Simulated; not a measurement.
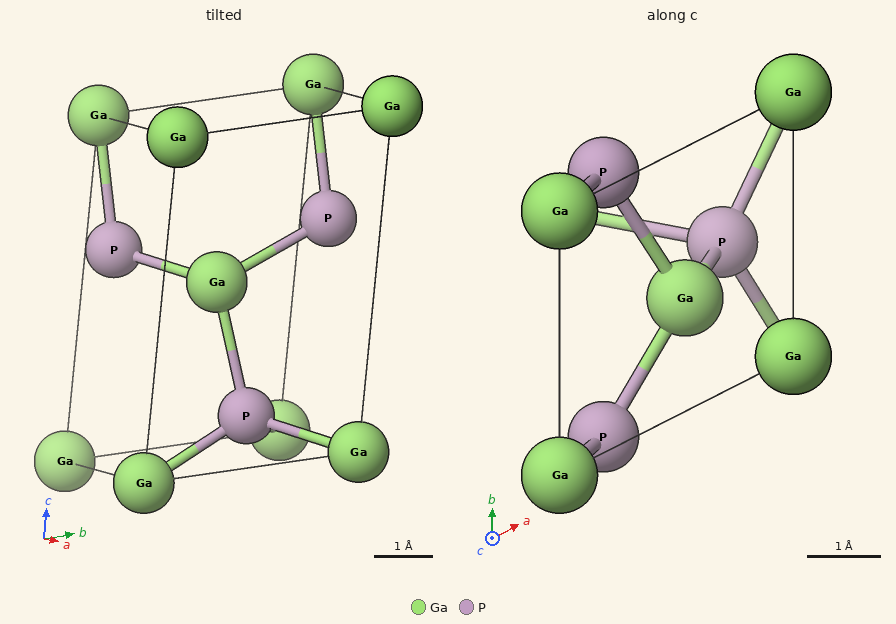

The crystal in a ball-and-stick representation, seen slightly off an axis and along the c axis. The unit cell is drawn as a box. Cell: a = 3.76 Å, b = 3.81 Å, c = 6.40 Å, α = 74.01°, β = 75.48°, γ = 60.63°.

The model is a known structure type with the cell strained and the atoms shaken on purpose; its atoms and cell weren't optimised. It went into a calculation with the program.

### Give a description of the structure.

The structure is one of GaP. All rotations and mirrors are lost; the group is P1. It is a distorted form of a face-centred cubic structure, space group F-43m (No. 216) within 0.60 Å: zinc blende (sphalerite type). With Z = 2, the cell contains 2 Ga, 2 P. Ga bonds to four P in a distorted tetrahedral arrangement at about 2.2 to 2.5 Å. About every P there are four Ga in a distorted tetrahedral arrangement at about 2.2 to 2.5 Å. The bonds build a three-dimensional framework.

The calculation used DFT, PAW plane waves, BLYP, with a 420 eV plane-wave basis, k-points about 0.34 Å⁻¹ apart, Gaussian smearing of 0.067 eV, no spin polarisation.

### What is the electronic character?

A semiconductor at this level, with a gap of 1.27 eV on the k-mesh.

### What net charge does each kind of atom have (Bader)?

Ga +0.82 e; P -0.82 e.

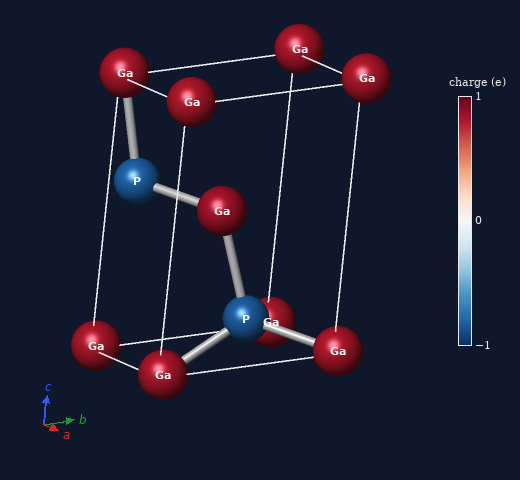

The atoms coloured by those charges. The run's cell of 4 atoms is drawn in a reduced setting, so axes and origin can differ from the first picture.

### Is this the optimised geometry for these settings?

No. The largest force is 2.38 eV/Å, on Ga and P. The pressure is 13.7 GPa, so the cell would expand.

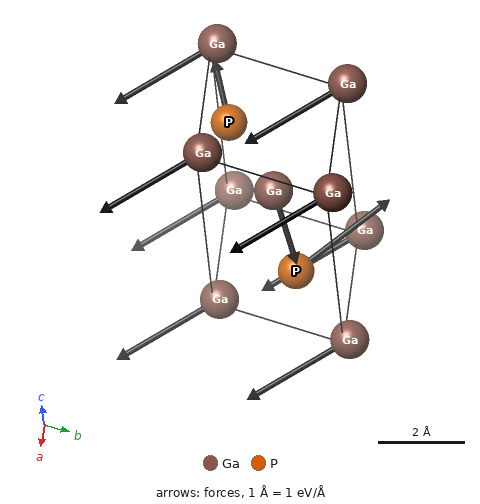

The forces as arrows. The run's cell of 4 atoms is drawn in a reduced setting, so axes and origin can differ from the first picture.

Run time: the run behind this (4 atoms in its input) took 57 s of wall time on 2 threads (processor not recorded). The program was a development build.
